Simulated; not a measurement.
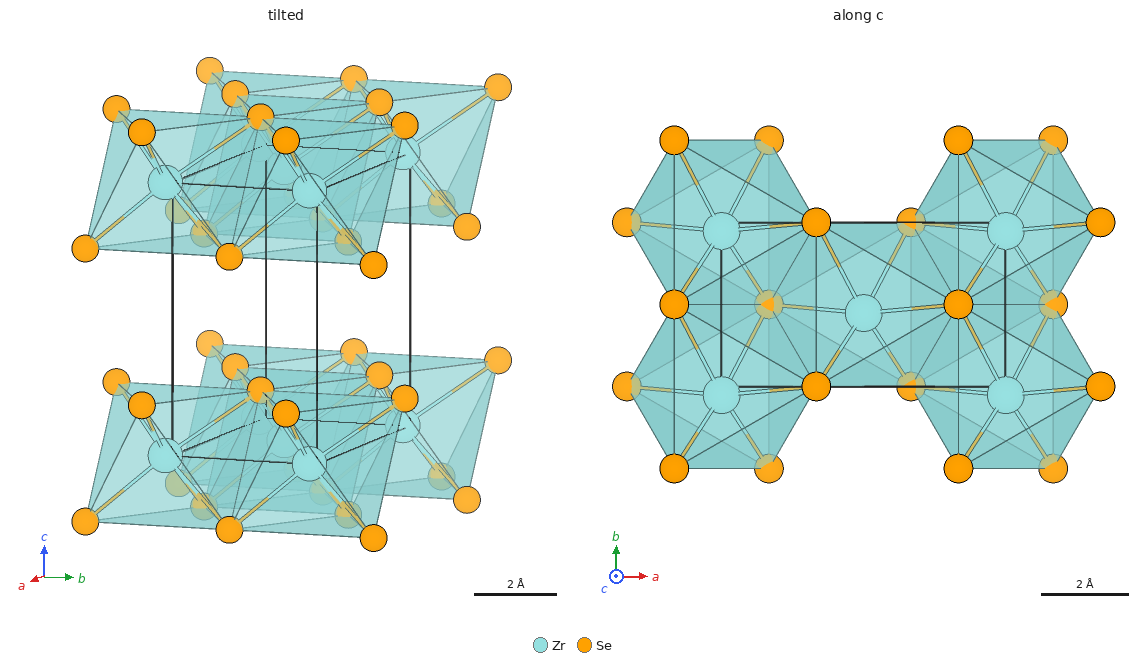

The image is a polyhedral drawing of a crystal, viewed slightly off an axis and along the c axis. The conventional unit cell is drawn as a box. A few atoms beyond the faces are included.

ZrSe$_{2}$, space group C2 (No. 5), a = 6.58 Å, b = 3.80 Å, c = 6.82 Å, α = 90.00°, β = 90.00°, γ = 90.00°.

Setup: DFT PBE, scalar-relativistic, plane waves, PAW; an energy cutoff of 420 eV, k-points about 0.19 Å⁻¹ apart, Gaussian smearing of 0.05 eV, no spin polarisation.

Question: Is it conducting or gapped at this level?

Answer: A semiconductor at this level, with a gap of 0.87 eV on the k-mesh (the true edges may lie between mesh points, so the gap can be somewhat smaller).

Question: What is the computed pressure?

Answer: The computed pressure is 0.9 GPa (compressed: it would expand).

It goes back to a structure type known for this compound. The cell was then strained or its atoms displaced on purpose. It was the input of a calculation with the program.

At this level of theory the run's own cell isn't at rest (force components up to 0.7 eV/Å), so its distances can differ from those at equilibrium, the more so the softer the solid.

The PBE single point behind this (3 atoms in its input) took 26 s of wall time on 2 threads of Arm Neoverse V1, with a peak memory of 0.56 GiB. The command was `dft run input.yaml --threads 2 --pin off --max-ram 2662MiB --backend cpu --events-out ev --progress --plain --runs-dir out`. The host was shared with other jobs. The program was a development build.
